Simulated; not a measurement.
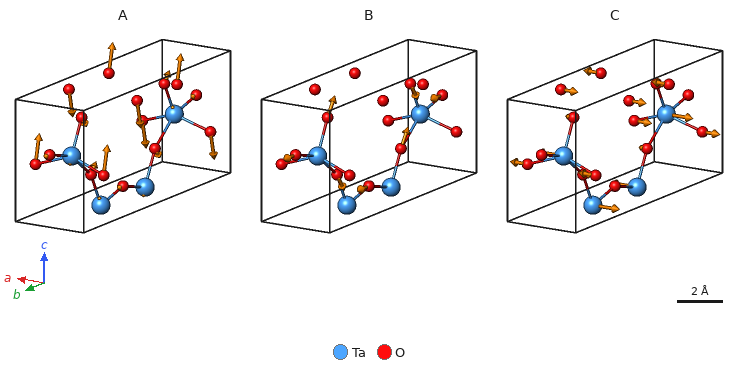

Modes of solid Ta2O5 (a generated structure), space group Amm2 (No. 38), at the zone centre. The orange arrows are the displacements of the atoms (eigenvector over the root of the mass), of arbitrary overall length and sign. A ball-and-stick model of the conventional cell (2 times the calculation's cell), seen from a free direction. Lengths and directions refer to the drawn axes.

Method: DFT PBE, scalar-relativistic, plane waves, PAW.

Frequencies are those without the non-analytic (LO–TO) term.

Give the symmetry species and the selection rules of each.

Answer. A is B₂, infrared- and Raman-active by symmetry (398 cm⁻¹). B is B₂, infrared- and Raman-active by symmetry (962 cm⁻¹). C is A₂, Raman-active by symmetry (85 cm⁻¹).

The PBE phonon run behind this took 24 min of wall time on one thread of Arm Neoverse V2, with a peak memory of 2.1 GiB. The host was shared with other jobs. The program was a development build.
